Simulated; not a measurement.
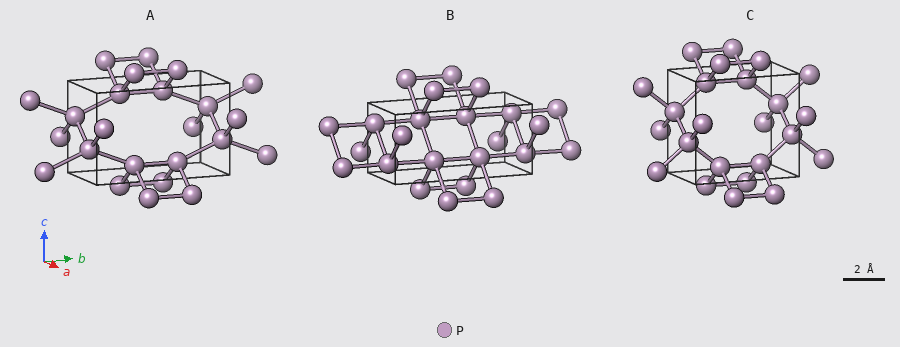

3 geometries from one relaxation of a crystal of P (a generated structure, set up in Pmma) (coarse preliminary run), in shuffled order. The picture is a ball-and-stick view of the cell of the calculation, seen slightly off an axis.

All numbers below come from DFT PBE, scalar-relativistic, plane waves, PAW. Settings: plane-wave cutoff 420 eV; k-point mesh 6 × 4 × 4; occupations gaussian; smearing width 0.1 eV; no spin polarisation; cell and atoms relaxed; force threshold 0.04 eV/Å; at most 70 steps.

**Put them in the order of the run, from the start to the converged end.**

C, A, B. They are steps 0, 6, 24, at +803 meV per atom, +246 meV per atom relative to the last. The largest moves relative to the cell, 0.49 Å, are those of P atoms. Cell: a 3.517 → 3.488 Å (−0.8 %), b 5.483 → 7.256 Å (+32.3 %), c 5.107 → 3.467 Å (−32.1 %). Volume −10.9 %. Some distances before and after: P–P 4.265 → 2.471 Å, P–P 2.141 → 2.446 Å, P–P 2.143 → 2.419 Å. New near contacts form: P–P (4.27 → 2.47 Å), P–P (4.27 → 2.48 Å). Among the angles between lasting bonds that change: P–P–P 102.7° → 178.7°, P–P–P 141.4° → 179.4°, P–P–P 110.9° → 90.4°. The space group, which depends on the tolerance, stays Pmma (No. 51). Over 19 accepted moves (24 points after the start) the energy falls by 803 meV per atom. Largest force component: 0.32 eV/Å at the start, 0.00046 eV/Å at the end. The pressure goes from 23.33 to 0.05 GPa. The line search rejected the trial steps at points 11, 12, 16 of the run, counted from 0. At 2 points the geometry stayed and the basis and grid were re-selected for the new cell (energy shift of 27.2 meV per atom at most each time).

Timing: the PBE cell relaxation behind this (6 atoms in its input) took 1.8 min of wall time on one thread of Arm Neoverse V2, with a peak memory of 0.35 GiB. The command was `dft run input.yaml --threads 1 --pin off --max-ram 2560MiB --backend cpu --events-out ev --progress --plain --runs-dir out`. The host was shared, so the time is rough. The program was a development build.
